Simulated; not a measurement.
Run report: Cu4O3, density-of-states calculation (part 1 of 2)

Cu4O3 (14 atoms in the cell), computed with DFT PBE+U, scalar-relativistic, plane waves, PAW, Ueff = 4 eV on Cu d, spin-polarised.

The structure was built on a prototype by a generator; it need not be a known phase. It belongs to a series of runs on one base structure; here: 2 of 8 O atoms taken out at random, relaxed. Figures and captions count atoms from 1; the log counts them from 0 in places.

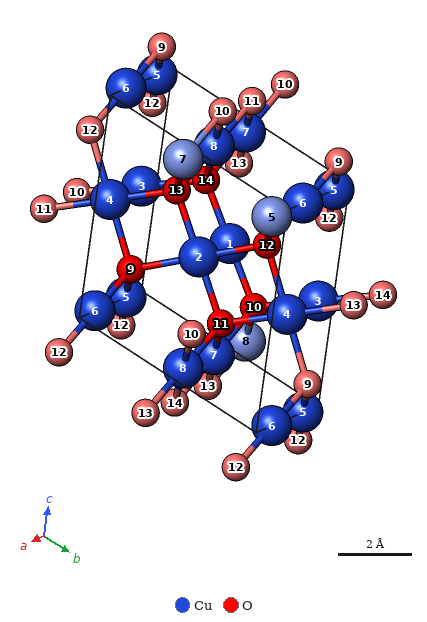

The structure as given in the input (ball-and-stick view of the reduced cell, seen slightly off an axis; neighbours outside the cell are drawn fainter; atoms are numbered from 1 in the order of the input). An atom can appear more than once, as a periodic image.

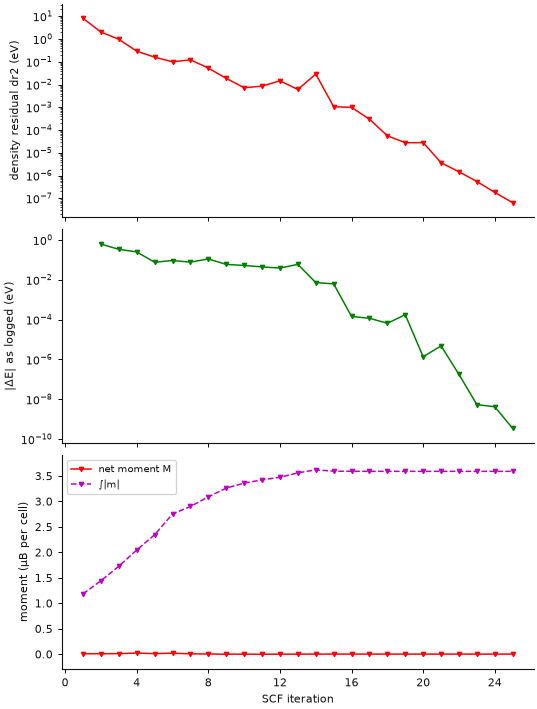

Convergence of the self-consistent field: density residual dr2, size of the energy change and magnetic moment against the SCF iteration. The residual comes down, with one marked jump up, by a factor of about 5, at step 14. The net moment stays at 0.0 μB per cell.

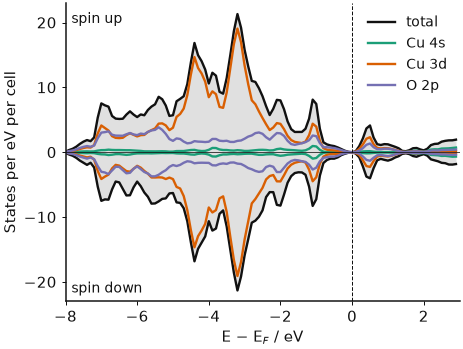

Density of states (projected on Löwdin-orthogonalised atomic shells), with energies from the Fermi level. There is a gap of 0.31 eV on the k-point mesh.

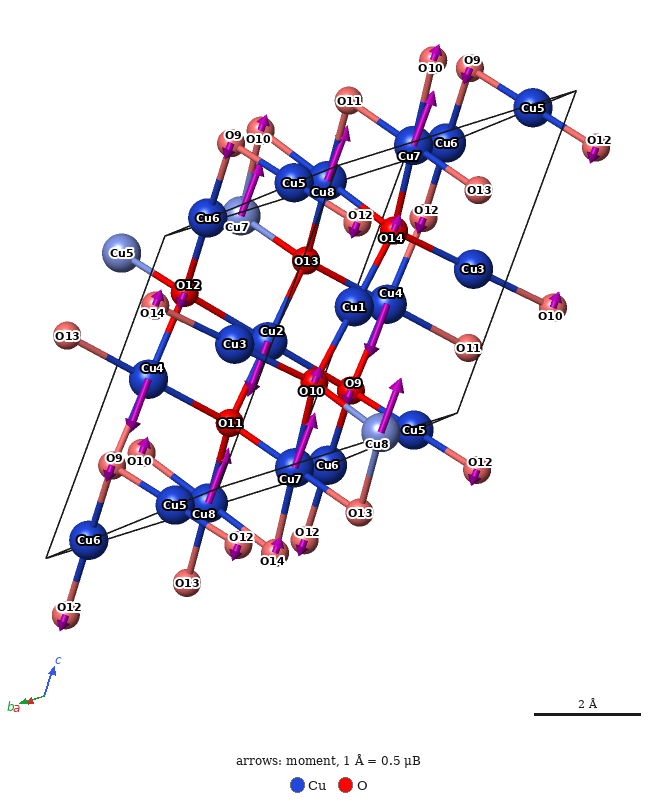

Magnetic moments of the sites as pink arrows (ball-and-stick view of the reduced cell, seen at an oblique angle; neighbours outside the cell are drawn fainter; atoms are numbered from 1 in the order of the input); small moments hardly show. The run is collinear, so the axis drawn is arbitrary. Site moments: Cu2 (−0.56 μB); Cu7 (0.56 μB); Cu4 (−0.56 μB); Cu8 (0.56 μB); O10 (0.17 μB); O9 (−0.17 μB); O14 (0.16 μB), among others. They are counted near the atoms and needn't add up to the moment of the cell.

These pictures come from the run below.

## The input
```yaml
crystal:
  lattice:
    - [5.909972, -0.034931, -0.007182]
    - [-0.045261, -5.908452, 0.007397]
    - [-2.943607, 2.960792, -5.008788]
  atoms:
    - { symbol: Cu, position: [0.9983709309, 0.7503345736, 0.4992535006] }
    - { symbol: Cu, position: [0.9984741102, 0.2498269675, 0.4983173471], spin: -0.61 }
    - { symbol: Cu, position: [0.4990066832, 0.7501618047, 0.4989889412] }
    - { symbol: Cu, position: [0.4984300242, 0.2498532585, 0.4983295531], spin: -0.61 }
    - { symbol: Cu, position: [0.99830532, 0.2492983217, 0.997820951] }
    - { symbol: Cu, position: [0.9981075306, 0.7499140849, 0.9975050835] }
    - { symbol: Cu, position: [0.49849149, 0.2499411906, 0.9984621428], spin: 0.61 }
    - { symbol: Cu, position: [0.4984937748, 0.7498880418, 0.9984534805], spin: 0.61 }
    - { symbol: O, position: [0.883854694, 0.3852260999, 0.7688187753], spin: -0.18 }
    - { symbol: O, position: [0.3633325585, 0.8647996057, 0.7279057514], spin: 0.18 }
    - { symbol: O, position: [0.3736822092, 0.3750600366, 0.7483778018] }
    - { symbol: O, position: [0.1129990704, 0.1143618114, 0.2277012994], spin: -0.18 }
    - { symbol: O, position: [0.6232808057, 0.1246879212, 0.2484053117] }
    - { symbol: O, position: [0.6336023451, 0.6351213392, 0.2691424292], spin: 0.18 }
basis:
  ecutwfc: 420
kpoints:
  mp_grid: { grid: [5, 6, 6] }
hamiltonian:
  xc: pbe
  hubbard: { sites: [{ species: Cu, l: d, u_eff: 4.0 }] }
scf:
  occupations: { method: gaussian, width: 0.1 }
  lower_state_search: "off"
  n_extra_bands: 9
output:
  forces: true
  stress: true
  eigenvalues: true
  populations: true
  dos:
    method: { smearing: { sigma: 0.1, scheme: gaussian } }
    projected: true
    de: 0.02
magnetization:
  spin_polarized: true
```

Run as:
```bash
dft run input.yaml --threads 4 --pin off --max-ram 9216MiB --backend cpu --events-out ev --progress --plain --runs-dir out
```

## Output
```
Cu: projections on atomic orbitals take those of the free atom [Ne] 3s2 3p6 3d10 4s1, of charge +0.00 (hamiltonian.pseudopotentials.projection_atoms); the dataset's partial waves leave at most 2.0e-6 of an orbital's norm unspanned inside its sphere
O: projections on atomic orbitals take those of the free atom [He] 2s2 2p4, of charge +0.00 (hamiltonian.pseudopotentials.projection_atoms); the dataset's partial waves leave at most 1.9e-8 of an orbital's norm unspanned inside its sphere
scf.n_extra_bands = 9 over 94 filled bands (N_el = 188.0): the run solves 103 bands
Engine: dft, x86_64-unknown-linux-gnu
Pseudopotentials: kind: paw
Pseudopotential: Cu, paw, valence charge 19, recommended cutoff 420 eV (normal), Cu.paw
Pseudopotential: O, paw, valence charge 6, recommended cutoff 420 eV (normal), O.paw
Functional definition: PBE
  parameter kappa = 0.804
  parameter beta = 0.06672455060314922
  exchange = pbe_x(kappa = kappa, mu = beta*pi^2/3)
  correlation = pbe_c(beta = beta)
Crystal: 14 atoms, lattice volume = 174.906 Å³
Basis set: ecut = 420 eV, 3405 PW (Γ), exchange–correlation on 80×80×90 points (8 copies of the dense FFT grid, shifted against one another)
Bands: 103, of which v1, the nominal top of the filled ones, is band 94 counted from 1 (93 counted from 0)
Symmetry: 1 space group operations
Space group: P1 (ITA 1), of the structure as read, at distance tolerance 5.6e-5 Å
Magnetic group: BNS 1.1 (UNI 1), of the structure as read, at distance tolerance 5.6e-5 Å
k-points: 92 of 180 (time reversal used)
Non-local potential: Cu, projectors of the file, l = 0: 3, l = 1: 2, l = 2: 3, l = 3: 1
Non-local potential: O, projectors of the file, l = 0: 2, l = 1: 2, l = 2: 1
PAW form: soft (Blöchl's): semilocal exchange-correlation on the pseudo side does not see the compensation charge
PAW one-centre angular grid: Cu, 590 points (default); XC on 64 Gauss nodes
PAW one-centre angular grid: O, 110 points (default); XC on 64 Gauss nodes
Initial density: superposition of atomic densities (chi_scale 0.1, normalization cell, long waves kept (reshape's long-wave potential 0.16 eV rms))
Starting moments: Σ|m| = 3.16 μB on 8 of 14 sites
Starting magnetic order: compensated ferrimagnet; no operation exchanges its spin sublattices
Initial wavefunctions: pseudopotential atomic-orbital guess
Functional: x = pbe(κ = 0.804, μ = 0.2195149727645171), c = pbe(β = 0.06672455060314922)
```

The PBE+U single point behind this (14 atoms in its input) needed 5.2 min (wall time) on 4 threads of AMD EPYC 7R43 (Zen 3), with a peak memory of 2.9 GiB. The host was shared, and the program was a development build.
